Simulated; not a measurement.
Consider CuF.

```
Cu F
1.0
     2.75426    0.00000    0.00000
    -1.37713    2.38526    0.00000
     0.00000    0.00000    6.75389
Cu F
2 2
Direct
  0.33333 0.66667 0.55048
  0.66667 0.33333 0.05048
  0.33333 0.66667 0.83162
  0.66667 0.33333 0.33162
```

Space group P6₃mc; built by placing these elements on a known structure type; the program warned that a starting moment wasn't kept.

Theory: DFT, PAW plane waves, PBEsol, spin-orbit.

> What can the converged valence pseudo-density and electron localisation function tell about the bonding?

Cu–F (1.90 Å): the density is about 0.63 e/Å³ at the midpoint; the ELF peaks at about 0.80 in the valence shell of F, 0.5 Å from its nucleus, and is about 0.15 at the midpoint; no localised pair shows between them.
Cu–F (2.17 Å): the density is about 0.33 e/Å³ at the midpoint; the ELF peaks at about 0.80 in the valence shell of F, 0.6 Å from its nucleus, and drops to about 0.10 between the two atoms (no localised pair shows between them).
Bader's partition of the density gives Cu +0.69 and F −0.69 e.

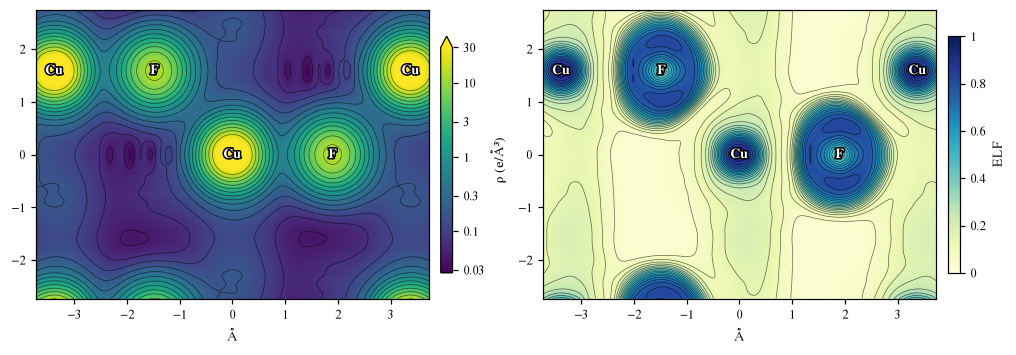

Computed valence pseudo-density and electron localisation function on the (110) plane of the conventional cell, in this order. 

Timing: the run behind this (4 atoms in its input) took 8.3 min of wall time on 2 threads of Arm Neoverse V2. The command was `dft run input.yaml --threads 2 --pin off --max-ram 3584MiB --backend cpu --events-out ev --progress --plain --runs-dir out`. The host was shared, and the program was a development build.
